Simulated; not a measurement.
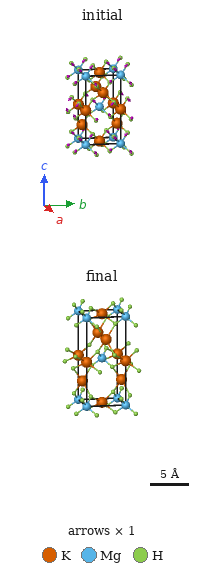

The structure of a crystal of K₂MgH₄ (built on the Al2ZnS4-82 type type) before (top) and after (bottom) a relaxation, at one scale. The purple arrows give the displacements (the part carried along by the change of the cell is left out), at their true length.

The picture is a ball-and-stick view of the conventional cell (2 times the calculation's cell), seen slightly off an axis. Lengths and directions refer to the drawn axes.

All numbers below come from DFT, PBEsol, plane waves, PAW.

Input file:
```yaml
crystal:
  lattice:
    - [-2.40715319, 2.40715319, 4.69887101]
    - [2.40715319, -2.40715319, 4.69887101]
    - [2.40715319, 2.40715319, -4.69887101]
  atoms:
    - { symbol: K, position: [0.5, 0.5, 0.0] }
    - { symbol: K, position: [0.25, 0.75, 0.5] }
    - { symbol: Mg, position: [0.0, 0.0, 0.0] }
    - { symbol: H, position: [0.12785701, 0.12738674, 0.51344322] }
    - { symbol: H, position: [0.61394352, 0.61441379, 0.48655678] }
    - { symbol: H, position: [0.38558621, 0.87214299, 0.99952973] }
    - { symbol: H, position: [0.87261326, 0.38605648, 0.00047027] }
kpoints:
  mp_grid: { grid: [6, 6, 6] }
hamiltonian:
  xc: pbesol
scf:
  occupations: { method: fermi_dirac, width: 0.03 }
relax:
  f_tol: 0.01
  cell: {}
  max_steps: 120
```

Launched with:
```bash
dft run input.yaml --threads 4 --pin off --max-ram 4608MiB --backend cpu --events-out ev --progress --plain --runs-dir out
```

Q: What changed between the two?

A: The largest moves relative to the cell, 0.72 Å, are those of H4, H5, H6 and H7. H7 goes along [−1 3 −1]. K and Mg stay in place. The drawn cell changes as follows: a = b 4.814 → 5.382 Å (+11.8 %), c 9.398 → 12.136 Å (+29.1 %); the volume changes by +61.4 %. Among the contacts that change: K2–Mg3 3.364 → 4.055 Å, K1–K2 3.364 → 4.055 Å, K1–H4 2.053 → 2.588 Å, K2–H4 2.046 → 2.569 Å. Among the angles between lasting bonds that change: H4–K2–H5 112.5° → 82.3°, K2–H4–Mg3 107.4° → 131.9°, H4–K1–H5 107.6° → 129.7°. The space group stays I-4 (No. 82). Over 9 accepted moves (11 points after the start) the energy falls by 533 meV per atom. The largest force component goes from 2.3 to 0.0062 eV/Å. The pressure goes from 10.70 to −0.01 GPa. At 2 points the geometry stayed and the basis and grid were re-selected for the new cell (energy shift of 12.5 meV per atom at most each time).

Time and hardware: the PBEsol relaxation behind this (7 atoms in its input) needed 20 s on 4 threads of Arm Neoverse V2, with a peak memory of 0.39 GiB. The host was shared, and the program was a development build.
